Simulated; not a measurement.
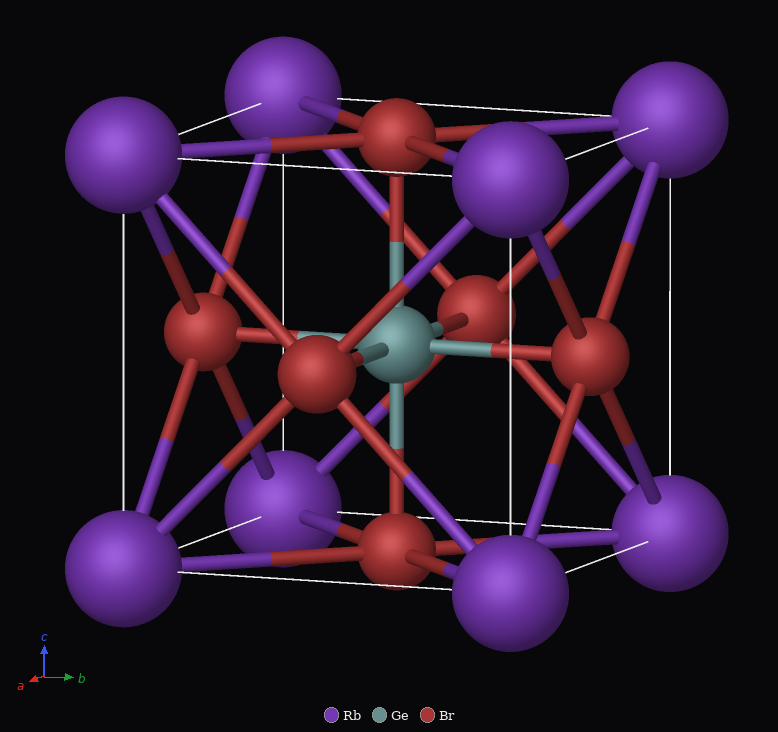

The image is a ball-and-stick drawing of a crystal, viewed slightly off an axis. The conventional unit cell is drawn as a box.

RbGeBr3, cubic perovskite, space group Pm-3m (No. 221), a = 5.656 Å, b = 5.656 Å, c = 5.656 Å, α = 90.00°, β = 90.00°, γ = 90.00°. The structure comes from a structure type filled with these elements by a generator (whether the compound takes this form wasn't checked). The cell was then strained or its atoms displaced on purpose. It was the input of a calculation with the program.

This one geometry was computed with an electronic-structure code (DFT, plane waves, PAW) at three levels of theory: r2SCAN, HSE06 and PBE. It was relaxed with r2SCAN and then strained.

**How does the band gap change with the level of theory?**

PBE: a gap of 0.87 eV, direct; r2SCAN: a gap of 1.00 eV, direct; HSE06: a gap of 1.37 eV, direct.

**Collect the results in a table.**

| level | cutoff (eV) | k-mesh of the run's cell | gap (eV) | pressure (GPa) |
| --- | --- | --- | --- | --- |
| r2SCAN | 500 | 6×6×6 | 1.00 | -1.8 |
| HSE06 | 420 | 4×4×4 | 1.37 | -1.3 |
| PBE | 420 | 6×6×6 | 0.87 | -1.0 |

Gaps are taken on the k-mesh or band path of each run.

Wall times with 5 atoms in the input: PBE single point, 3.9 s; r2SCAN single point, 9.4 s; HSE06 single point, 96 s. They ran on 2 threads of Arm Neoverse V2. Launch command: `dft run input.yaml --threads 2 --pin off --max-ram 2211MiB --backend cpu --events-out ev --progress --plain --runs-dir out`. Each time covers all that its run computed. The hosts were shared, and the program was a development build.
